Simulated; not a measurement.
# Geometry relaxation, with input and output: GaAs

The run: geometry relaxation of GaAs (slab, 2 atoms in the cell). Method and program: DFT PBE, scalar-relativistic, plane waves, PAW, no spin polarisation.

Figures and captions count atoms from 1; the log counts them from 0 in places.

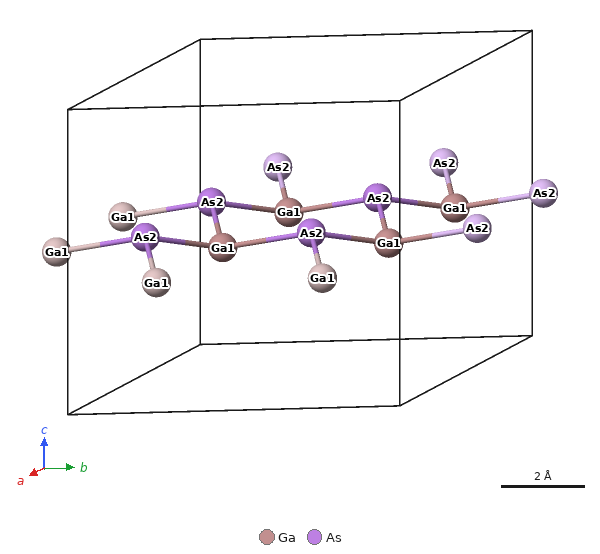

*The input geometry (ball-and-stick view of the 2 × 2 repeat of the cell, with the vacuum cut short, seen slightly off an axis; neighbours outside the cell are drawn fainter; atoms are numbered from 1 in the order of the input). An atom can appear more than once, as a periodic image.*

Near neighbours in the periodic cell (some may lie outside the picture): Ga has 3 As at 2.41 Å; As has 3 Ga at 2.41 Å.

Summary:

| quantity | value |
| --- | --- |
| outcome | converged |
| electrons treated | 28 |
| free energy | −8639.0529 eV |
| Fermi energy | −4.628 eV |
| gap on the k-point mesh | 1.11 eV |
| final volume | 351.16 Å³ |
| largest force (length of the vector) at the end | 0.001 eV/Å |
| hardware | 4 threads of AMD EPYC (Zen 3), 32 GiB of memory available, shared host |
| wall time | 17 s (CPU time 62 s) |
| peak memory | 0.7 GiB |

Notes:

Warnings of the run: the exchange-correlation potential is rough where the density is thin.

Input:
```yaml
crystal:
  lattice:
    - [4.0423985004, -3.049e-07, 0.0]
    - [-2.0211989862, 3.500819946, 0.0]
    - [0.0, 0.0, 24.79677592]
  atoms:
    - { symbol: Ga, position: [0.3333333333, 0.6666666667, 0.361258429] }
    - { symbol: As, position: [0.6666666667, 0.3333333333, 0.3847412937] }
  periodic: [true, true, false]
basis:
  ecutwfc: 420
kpoints:
  mp_grid: { grid: [12, 12, 1] }
hamiltonian:
  xc: pbe
scf:
  occupations: { method: gaussian, width: 0.02 }
output:
  forces: true
  stress: true
  eigenvalues: true
  write_density: true
  write_potential: true
  elf: true
  volumetric_format: npy
relax:
  adjacent_minimum: "off"
  f_tol: 0.005
  max_steps: 80
  cell: { stress_2d_tol: 0.02 }
```

Launch command:
```bash
dft run input.yaml --threads 4 --pin off --max-ram 11264MiB --backend cpu --events-out ev --progress --plain --runs-dir out
```

Log:
```
Engine: dft, x86_64-unknown-linux-gnu
Pseudopotentials: kind: paw
Pseudopotential: Ga, paw, valence charge 13, recommended cutoff 420 eV (normal), Ga.paw
Pseudopotential: As, paw, valence charge 15, recommended cutoff 420 eV (normal), As.paw
Functional definition: PBE
  parameter kappa = 0.804
  parameter beta = 0.06672455060314922
  exchange = pbe_x(kappa = kappa, mu = beta*pi^2/3)
  correlation = pbe_c(beta = beta)
Crystal: 2 atoms, lattice volume = 350.917 Å³
Basis set: ecut = 420 eV, 6839 PW (Γ), exchange–correlation on 60×60×360 points (8 copies of the dense FFT grid, shifted against one another)
Bands: 18, of which v1, the nominal top of the filled ones, is band 14 counted from 1 (13 counted from 0)
Symmetry: 6 space group operations
Space group: P3m1 (ITA 156), of the structure as read, at distance tolerance 7.1e-5 Å
k-points: 19 of 144 (time reversal used)
Non-local potential: Ga, projectors of the file, l = 0: 2, l = 1: 2, l = 2: 3, l = 3: 1
Non-local potential: As, projectors of the file, l = 0: 2, l = 1: 2, l = 2: 3, l = 3: 1
PAW form: soft (Blöchl's): semilocal exchange-correlation on the pseudo side does not see the compensation charge
PAW one-centre angular grid: Ga, 590 points (default); XC on 64 Gauss nodes
PAW one-centre angular grid: As, 590 points (default); XC on 64 Gauss nodes
Initial density: superposition of atomic densities (neutral atoms: chi_scale 0, normalization atom), corrected by the library's trained network
Initial wavefunctions: pseudopotential atomic-orbital guess
Functional: x = pbe(κ = 0.804, μ = 0.2195149727645171), c = pbe(β = 0.06672455060314922)
SCF iter   1: F=—  HF=-8639.053306 eV  |F-HF|=—  |Δ(HF+E_count)|=         —  Δρ=1.31e-3  dr2=8.29e-3  ethr=1.77e-3  ⟨swp⟩=9.5  Hψ=2168  notcnv=0
preconditioner: auto → none  [insulator: Δε(μ)=1.113 eV  Ē_g=14.308 eV  σ=0.020 eV  W_gap=1.00  n_scr=14 (ndim 8)  ℏωp=8.4 eV  f_vac=0.807  D(μ)=0.00/eV (n_scr^D=0)  ε∞_Penn≈1.3]
SCF iter   2: F=—  HF=-8639.051689 eV  |F-HF|=—  |Δ(HF+E_count)|=   1.62e-3  Δρ=5.46e-4  dr2=1.58e-3  ethr=2.96e-5  ⟨swp⟩=4.3  Hψ=902  notcnv=0
SCF iter   3: F=—  HF=-8639.053403 eV  |F-HF|=—  |Δ(HF+E_count)|=   1.71e-3  Δρ=3.98e-4  dr2=3.89e-3  ethr=5.65e-6  ⟨swp⟩=3.9  Hψ=676  notcnv=0  recentre
SCF iter   4: F=—  HF=-8639.052740 eV  |F-HF|=—  |Δ(HF+E_count)|=   6.63e-4  Δρ=1.33e-4  dr2=7.94e-5  ethr=5.65e-6  ⟨swp⟩=4.1  Hψ=703  notcnv=0
SCF iter   5: F=—  HF=-8639.052845 eV  |F-HF|=—  |Δ(HF+E_count)|=   1.05e-4  Δρ=5.52e-5  dr2=1.01e-5  ethr=2.84e-7  ⟨swp⟩=3.3  Hψ=727  notcnv=0
SCF iter   6: F=—  HF=-8639.052891 eV  |F-HF|=—  |Δ(HF+E_count)|=   4.60e-5  Δρ=9.12e-6  dr2=3.24e-7  ethr=3.61e-8  ⟨swp⟩=3.8  Hψ=690  notcnv=0
iter 7 did not close the SCF: its close was put off until two iterations running show no level that it waits for move by more than its bar (scf_convergence_deferred on its scf_iter line)
SCF iter   7: F=-8639.052891 eV  HF=-8639.052891 eV  |F-HF|=9.21e-8  |Δ(HF+E_count)|=   1.84e-7  Δρ=3.22e-6  dr2=2.99e-8  ethr=3.57e-10  ⟨swp⟩=17.9  Hψ=3248  notcnv=0
SCF iter   8: F=-8639.052891 eV  HF=-8639.052891 eV  |F-HF|=4.81e-8  |Δ(HF+E_count)|=   5.54e-8  Δρ=9.92e-7  dr2=2.85e-9  ethr=1.07e-10  ⟨swp⟩=9.3  Hψ=2556  notcnv=0
SCF 1 converged in 8 iterations: F = -8639.052891 eV  dr2 = 2.85e-9
  greatest PAW one-centre occupation: 0.999 electrons in one spin orbital (limit 2), on the As atom at site 1 (counted from 0), in its partial waves of l = 2
relax step   1: F+E_penalty+E_count = -8639.05289104 eV  Δ(F+E_penalty+E_count) = +0.000e0 eV  max|allowed force component| = 8.333e-3 eV/Å  Δτ_max = 0.0000 Å  P = +0.022 N/m  Ω = 350.917 Å³  fix = [c, alpha, beta]  reactions: c +0.000 N/m  (8 SCF iters, dr2 threshold 1.00e-7 eV, accepted)
Crystal: 2 atoms, lattice volume = 351.160 Å³
Initial density: handed on by an earlier stage of this run
Initial wavefunctions: those handed on with the density
iter 1 solved again at ethr=2.69e-8 eV; its pass at ethr=3.10e-3 eV (dr2=7.52e-6 eV) is discarded
SCF iter   1: F=—  HF=-8639.052908 eV  |F-HF|=—  |Δ(HF+E_count)|=         —  Δρ=4.32e-5  dr2=7.66e-6  ethr=2.69e-8  ⟨swp⟩=2.9  Hψ=2296  notcnv=0
preconditioner: auto → none  [insulator: Δε(μ)=1.115 eV  Ē_g=14.384 eV  σ=0.020 eV  W_gap=1.00  n_scr=14 (ndim 8)  ℏωp=8.4 eV  f_vac=0.807  D(μ)=0.00/eV (n_scr^D=0)  ε∞_Penn≈1.3]
SCF iter   2: F=—  HF=-8639.052905 eV  |F-HF|=—  |Δ(HF+E_count)|=   2.75e-6  Δρ=2.14e-5  dr2=2.62e-6  ethr=2.69e-8  ⟨swp⟩=2.2  Hψ=423  notcnv=0
SCF iter   3: F=—  HF=-8639.052910 eV  |F-HF|=—  |Δ(HF+E_count)|=   5.36e-6  Δρ=1.36e-5  dr2=3.65e-6  ethr=9.36e-9  ⟨swp⟩=2.9  Hψ=550  notcnv=0
SCF iter   4: F=—  HF=-8639.052910 eV  |F-HF|=—  |Δ(HF+E_count)|=   6.62e-7  Δρ=4.19e-6  dr2=1.97e-8  ethr=9.36e-9  ⟨swp⟩=2.3  Hψ=388  notcnv=0
SCF iter   5: F=-8639.052910 eV  HF=-8639.052910 eV  |F-HF|=3.97e-10  |Δ(HF+E_count)|=   1.34e-8  Δρ=1.16e-6  dr2=3.24e-9  ethr=1.55e-11  ⟨swp⟩=14.6  Hψ=2827  notcnv=0
SCF 2 converged in 5 iterations: F = -8639.052910 eV  dr2 = 3.24e-9
relax step   2: F+E_penalty+E_count = -8639.05290965 eV  Δ(F+E_penalty+E_count) = -1.861e-5 eV  max|allowed force component| = 1.474e-3 eV/Å  Δτ_max = 0.0016 Å  P = +0.007 N/m  Ω = 351.160 Å³  energy of the carried Pulay correction = -6.269e-6 eV  fix = [c, alpha, beta]  reactions: c +0.000 N/m  (5 SCF iters, dr2 threshold 4.34e-9 eV, accepted)
Initial wavefunctions: pseudopotential atomic-orbital guess (no wavefunctions were taken with the density)
iter 1 solved again at ethr=3.01e-7 eV; its pass at ethr=3.10e-3 eV (dr2=8.43e-5 eV) is discarded
SCF iter   1: F=—  HF=-8639.051934 eV  |F-HF|=—  |Δ(HF+E_count)|=         —  Δρ=3.61e-5  dr2=9.95e-8  ethr=3.01e-7  ⟨swp⟩=5.2  Hψ=3445  notcnv=0
preconditioner: auto → none  [insulator: Δε(μ)=1.114 eV  Ē_g=14.368 eV  σ=0.020 eV  W_gap=1.00  n_scr=14 (ndim 8)  ℏωp=8.4 eV  f_vac=0.807  D(μ)=0.00/eV (n_scr^D=0)  ε∞_Penn≈1.3]
SCF iter   2: F=—  HF=-8639.052553 eV  |F-HF|=—  |Δ(HF+E_count)|=   6.19e-4  Δρ=1.81e-5  dr2=3.86e-8  ethr=3.55e-10  ⟨swp⟩=4.4  Hψ=963  notcnv=0
SCF iter   3: F=—  HF=-8639.052847 eV  |F-HF|=—  |Δ(HF+E_count)|=   2.95e-4  Δρ=5.84e-6  dr2=8.32e-8  ethr=1.38e-10  ⟨swp⟩=4.1  Hψ=764  notcnv=0
SCF iter   4: F=—  HF=-8639.052916 eV  |F-HF|=—  |Δ(HF+E_count)|=   6.91e-5  Δρ=4.09e-7  dr2=1.02e-9  ethr=1.38e-10  ⟨swp⟩=3.2  Hψ=532  notcnv=0
SCF iter   5: F=—  HF=-8639.052917 eV  |F-HF|=—  |Δ(HF+E_count)|=   9.01e-7  Δρ=1.51e-7  dr2=1.78e-10  ethr=3.63e-12  ⟨swp⟩=3.9  Hψ=759  notcnv=0
SCF iter   6: F=—  HF=-8639.052917 eV  |F-HF|=—  |Δ(HF+E_count)|=   2.36e-7  Δρ=6.43e-8  dr2=1.84e-11  ethr=1.00e-12  ⟨swp⟩=3.2  Hψ=585  notcnv=0
SCF iter   7: F=-8639.052918 eV  HF=-8639.052918 eV  |F-HF|=3.51e-9  |Δ(HF+E_count)|=   3.39e-8  Δρ=1.59e-8  dr2=1.66e-12  ethr=1.00e-12  ⟨swp⟩=9.2  Hψ=2258  notcnv=0
SCF 3 converged in 7 iterations: F = -8639.052918 eV  dr2 = 1.66e-12
relax step   3: F+E_penalty+E_count = -8639.05291752 eV  Δ(F+E_penalty+E_count) = -7.864e-6 eV  max|allowed force component| = 1.497e-3 eV/Å  Δτ_max = 0.0000 Å  P = +0.007 N/m  Ω = 351.160 Å³  fix = [c, alpha, beta]  reactions: c +0.000 N/m  stress off target by 6.89e-3 N/m on what of the cell is left free  SCF on the basis re-selected at this cell (its energy is not comparable with the rows above)  (7 SCF iters)
```

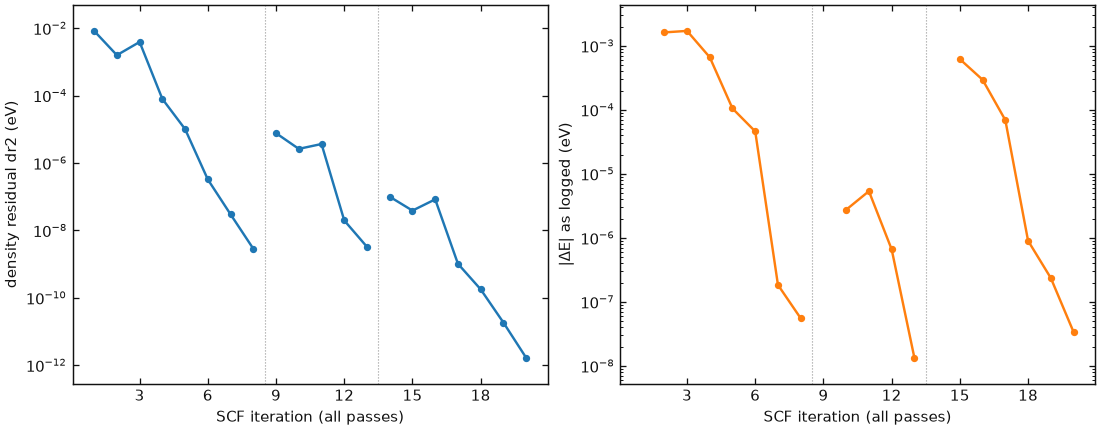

*Convergence of the self-consistent field: density residual dr2 and size of the energy change against the SCF iteration. The dotted lines part the SCF passes of the relaxation: geometry steps, rejected trials and re-solves on a re-selected basis.*

The passes take 8, 5 and 7 iterations.

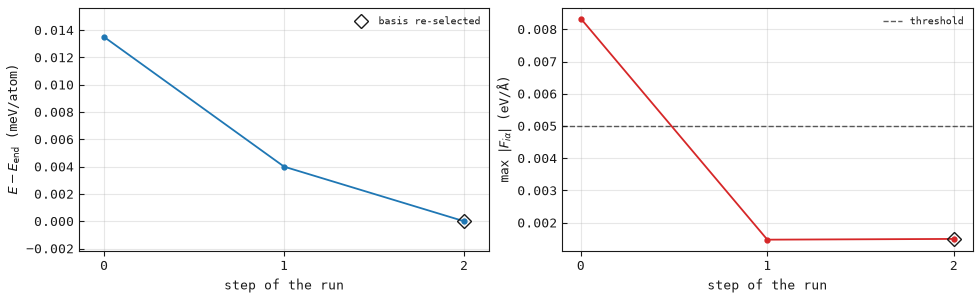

*Progress of the relaxation, step by step (the first geometry is step 0 here and step 1 in the log).*

After 1 geometry step the energy has fallen by next to nothing (0.0 meV per atom). The largest force component goes from 0.0083 to 0.0015 eV/Å. No atom moves by more than 0.005 Å relative to the cell. A last SCF at the same geometry on a re-selected plane-wave basis shifts the energy by next to nothing (0.0 meV per atom).

```
basis re-selected at this cell: Δ(F+E_penalty+E_count) = -7.864e-6 eV, ΔP = +0.000 N/m vs the last step (what re-selecting the basis moved, of the pressure what is left beyond the Pulay correction that the steps carried, after the strain that the cell walked since its last selection, with what the two solves' SCF thresholds leave and, on support functions, any second-order correction that the steps lacked; it is no measure of the basis error at this ecutwfc). This SCF's stress stands 6.89e-3 N/m from its target on what of the cell is left free (relax.cell.stress_2d_tol is 2.00e-2 N/m) and its largest allowed force component is 1.50e-3 eV/Å (relax.f_tol is 5.00e-3 eV/Å): within both
WARN: The input density's exchange-correlation potential varies sharply where the density is thin. Do not read a vacuum level from v_tot or v_xc, or from such a field of the output density. On a cell that repeats whose density bears no net charge and no dipole along the vacuum's axis use v_es (v_loc + v_h of the components); under efield.dipole_correction with no amplitude use v_es + v_field, which holds any external_charges[].barrier, or the levels of the report's work_function block, which leave it out; under a non-zero efield.amplitude the vacuum is tilted and has no level; on a cell that repeats and bears such a dipole with no correction it is tilted too, and efield.dipole_correction with no amplitude gives each side of its ramp a level where efield: is served; in a cell that repeats whose density bears a net charge (total_charge, or a fill off its count) it is curved and has none; of a slab under crystal.periodic whose density bears no net charge use v_es, which has a level on each side, short of where the two are joined; of another it falls or rises all the way out and has none; of a slab beside external_charges read slab_vacuum_level instead, which it has where they leave it neutral. The grid or the basis barely resolves most such structure, and the values can differ between equally converged runs; as a rule a tighter scf.convergence.dr2_threshold does not remove it. Where the density itself ripples (under the LDA too) a higher basis.ecutwfc lessens it. The files hold the spikes' plane waves up to the density's cutoff. Files: v_tot and the like, and their columns of v_z.tsv (output.write_potential); v_xc and the like, and their columns of v_comp_z.tsv (output.write_potential_components); where files of the output density stand in their place, no point of their own thin density is over the threshold below, and this is of outcome.potential() and, of a run that writes arrays (npy), the arrays of these names. Measured: with its Gaussian average of σ = 0.25 Å subtracted twice, the exchange-correlation potential is over 0.1 eV at 1 of the grid points where the equally averaged density (valence and model cores) is under 1e-3 e/Å³, and 0.103 eV at the most among them, at an averaged density of 8.0e-9 e/Å³. See output.write_potential in the manual, Limitations
SCF converged after 7 iterations
Free energy (F): -8639.052918 eV
Harris-Foulkes:  -8639.052918 eV  (|F-HF|=3.51e-9)
Internal energy: -8639.052918 eV  (E = F + TS)
E sigma→0 (E₀):  -8639.052918 eV
Fermi energy:    -4.628023 eV
--- Per-component energies (eV) ---
  E_band       = -668.417505
  E_kinetic    = 216.809814
  E_local      = -31630.654925  (includes V_loc(G=0)·N_el)
  E_nonlocal   = -246.960791
  E_hartree    = 15652.314999
  E_xc         = -147.107797
  E_vxc        = -135.415942  (∫ρ·V_xc dr)
  E_paw        = -3822.623303  (= ΣΔE_a)
  E_vpaw       = -176.825530  (= ΣTr[D̂ρ^β])
  E_aug_tail   = -0.000120  (compensation charges beyond the density's cutoff)
  E_ewald      = 11339.169205
  E_smearing   = -0.000000  (= −TS)
  E_closure    = 0.000000  (closes the sum)
  Σ components = -8639.052918   (vs F -8639.052918, Δ=0.00e0)
--- Forces (eV/Å), atoms counted from 1 ---
  atom   1  Ga     0.00000000     0.00000000     0.00149655
  atom   2  As    -0.00000000    -0.00000000    -0.00149685
  max |Σ_I F_I| component: 3.02e-7 eV/Å
--- 2D stress c σ (N/m, compression-positive) ---
        0.006893      -0.000000      -0.000000
       -0.000000       0.006893      -0.000000
       -0.000000      -0.000000       0.000000
  P = ½ c Tr σ = 0.0069 N/m
--- Band table (eV; the first three rows and the last of 19) ---
  k-point 0: bands = ["-39.7060", "-39.7060", "-39.6664", "-39.6664", "-39.6615", "-19.6410", "-19.5422", "-19.5422", "-19.4830", "-19.4830", "-16.2811", "-7.6598", "-5.3145", "-5.3145", "-4.0713", "-1.7755 (-1.7755°)", "-0.2256", "-0.1688"]
  k-point 1: bands = ["-39.7060", "-39.7059", "-39.6664", "-39.6664", "-39.6615", "-19.6388", "-19.5443", "-19.5417", "-19.4841", "-19.4812", "-16.2167", "-7.6998", "-6.0491", "-5.4478", "-3.3514", "-1.6970 (-1.6970°)", "-0.3038", "-0.1380"]
  k-point 2: bands = ["-39.7061", "-39.7057", "-39.6665", "-39.6664", "-39.6614", "-19.6332", "-19.5497", "-19.5405", "-19.4868", "-19.4761", "-16.0280", "-8.1235", "-6.6737", "-5.7668", "-2.6886", "-1.5741 (-1.5741°)", "-0.2288", "0.1167"]
  k-point 18: bands = ["-39.7056", "-39.7055", "-39.6667", "-39.6666", "-39.6607", "-19.6072", "-19.5696", "-19.5418", "-19.4953", "-19.4555", "-14.6196", "-11.1017", "-8.3158", "-5.1850", "-3.3628", "0.2673", "1.2868", "1.9662"]
  ° read free of the cell's end (the report's vacuum.weakly_bound_levels)
--- Relaxed structure (2 steps of the walk, 2 accepted, 1 SCFs on fresh bases) ---
  F+E_penalty+E_count = -8639.05291752 eV   max|allowed force component| = 1.497e-3 eV/Å   (the final SCF, on the basis selected at the relaxed cell)
  cell:  # Å, volume = 351.1597 Å³
    - [4.043797817269, -3.049760051552738e-7, 7.063644244208884e-83]
    - [-2.021898644517532, 3.50203179001102, 1.5512461154298888e-83]
    - [4.332962583028336e-82, 3.6004050498116925e-82, 24.79677592]
  atoms:
    - { symbol: Ga, position: [0.33333333333333337, 0.6666666666666666, 0.36132450464879323] }
    - { symbol: As, position: [0.6666666666666667, 0.33333333333333326, 0.3846752180512068] }
```

Trajectory as extended XYZ (Å, eV, eV/Å), 3 frames, from step=1 to step=3:
```
2
Lattice="4.0424 0.0000 0.0000 -2.0212 3.5008 0.0000 0.0000 0.0000 24.7968" Properties=species:S:1:pos:R:3:forces:R:3 step=1 energy=-8639.05289
Ga    0.0000    2.3339    8.9580    0.0000   0.0000   0.0083
As    2.0212    1.1669    9.5403    0.0000   0.0000  -0.0083
2
Lattice="4.0438 0.0000 0.0000 -2.0219 3.5020 0.0000 0.0000 0.0000 24.7968" Properties=species:S:1:pos:R:3:forces:R:3 step=2 energy=-8639.05291
Ga    0.0000    2.3347    8.9597    0.0000   0.0000   0.0015
As    2.0219    1.1673    9.5387    0.0000   0.0000  -0.0015
2
Lattice="4.0438 0.0000 0.0000 -2.0219 3.5020 0.0000 0.0000 0.0000 24.7968" Properties=species:S:1:pos:R:3:forces:R:3 step=3 energy=-8639.05292
Ga    0.0000    2.3347    8.9597    0.0000   0.0000   0.0015
As    2.0219    1.1673    9.5387    0.0000   0.0000  -0.0015
```

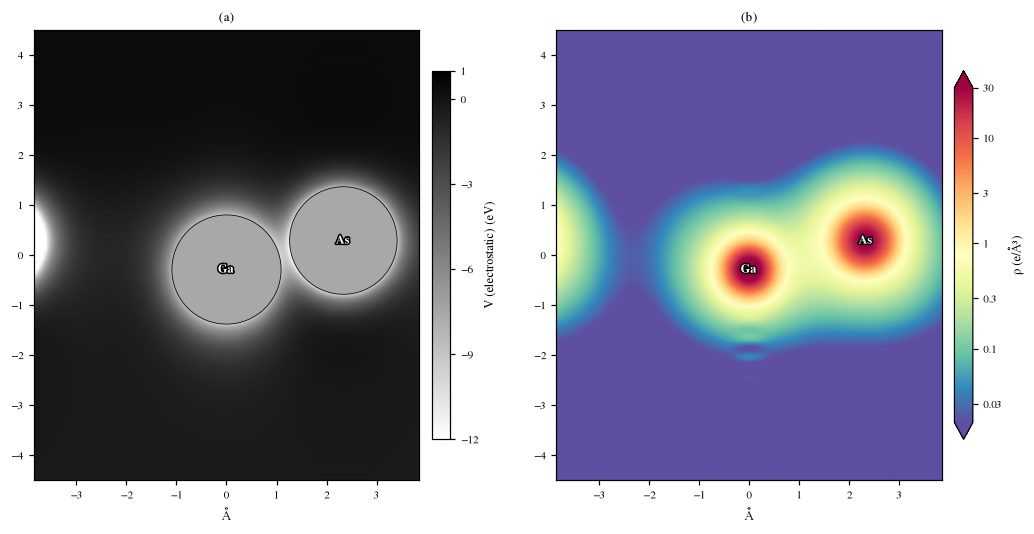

*(a) electrostatic potential energy of an electron; (b) valence electron density on the (110) plane of the calculation cell, a cut from vacuum to vacuum. Grey discs, where drawn, cover atomic cores.*

The section cuts through Ga and As sites. Ga–As (2.41 Å): ρ is about 0.52 e/Å³ halfway. The density dies away to nearly zero in the vacuum. The fields are those of the smooth PAW valence density.

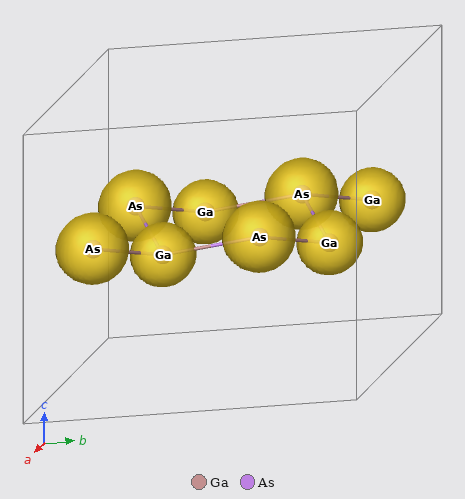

*Isosurface of the valence electron density at 0.8 e/Å³ (yellow), seen slightly off an axis. Sticks mark near contacts.*

At this value the density breaks into separate islands; it holds about 70 % of the electrons treated as valence (semicore included). It is pinched off along the Ga–As (2.41 Å) contacts. On the grid the lowest density along these lines, outside the cores, is 0.51 e/Å³ (Ga–As, 2.41 Å).
